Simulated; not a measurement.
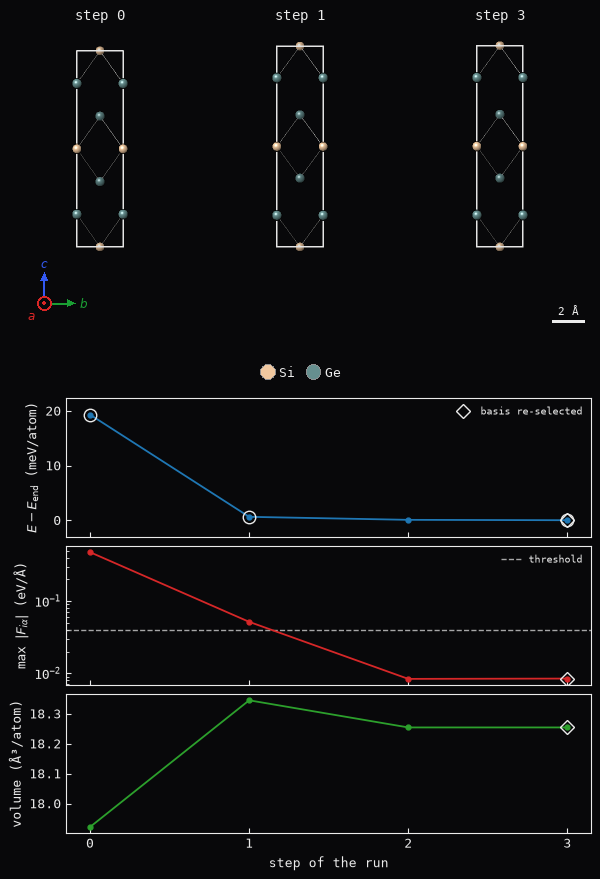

Frames of a relaxation of crystalline SiGe2 (a generated structure, set up in I4/mmm) (coarse preliminary run), marked on the history of the run. Style: ball-and-stick. Shown: the conventional cell (2 times the calculation's cell), along the a axis. Lengths and directions refer to the drawn axes.

Method: DFT PBE, scalar-relativistic, plane waves, PAW.

Input
```yaml
crystal:
  lattice:
    - [-1.46870262, 1.46870262, 6.2311775]
    - [1.46870262, -1.46870262, 6.2311775]
    - [1.46870262, 1.46870262, -6.2311775]
  atoms:
    - { symbol: Si, position: [0.5, 0.5, 0.0] }
    - { symbol: Ge, position: [0.83333333, 0.83333333, 0.0] }
    - { symbol: Ge, position: [0.16666667, 0.16666667, 0.0] }
basis:
  ecutwfc: 420
kpoints:
  mp_grid: { grid: [8, 8, 8] }
hamiltonian:
  xc: pbe
scf:
  occupations: { method: gaussian, width: 0.1 }
  lower_state_search: "off"
output:
  forces: true
  stress: true
  eigenvalues: true
relax:
  adjacent_minimum: "off"
  f_tol: 0.04
  max_steps: 70
  cell: { stress_tol: 0.4 }
```

Run as
```bash
dft run input.yaml --threads 1 --pin off --max-ram 2560MiB --backend cpu --events-out ev --progress --plain --runs-dir out
```

What happens along the run?

Answer. The energy falls by 19.3 meV per atom in 2 accepted moves (3 points after the start). The largest force component goes from 0.48 to 0.0084 eV/Å. Pressure: 1.09 GPa at the start and −0.10 GPa at the end. The SCF was repeated once at an unchanged geometry on a basis and grid sized afresh for the cell, which shifted the energy by 0.1 meV per atom at most. The largest moves relative to the cell, 0.11 Å, are those of Ge2 and Ge3. Ge2 goes along +c. Si stays in place. Cell: a = b 2.937 → 2.926 Å (−0.4 %), c 12.462 → 12.790 Å (+2.6 %). Volume +1.9 %. Near-neighbour distances that change, for instance: Si1–Ge2 2.937 → 2.895 Å. The space group stays I4/mmm (No. 139). Cost: 17 s on 1 thread of Arm Neoverse V1, with other jobs on the host, peak memory 0.36 GiB. Energy changes below include the shifts from bases selected anew. From step 0 to 1: Ge atoms move most (0.12 Å), volume +2.4 %, energy −18.7 meV per atom. From step 1 to 3: volume −0.5 %, energy −0.6 meV per atom.

```
step  E − E(0), meV/atom  largest force component, eV/Å  pressure, GPa  volume, Å³/atom                      note
   0                0.00                         0.4761           1.09           17.922                          
   1              -18.69                         0.0516          -0.39           18.345                          
   2              -19.24                         0.0083          -0.10           18.254                          
   3              -19.31                         0.0084          -0.10           18.254  same geometry, new basis
```
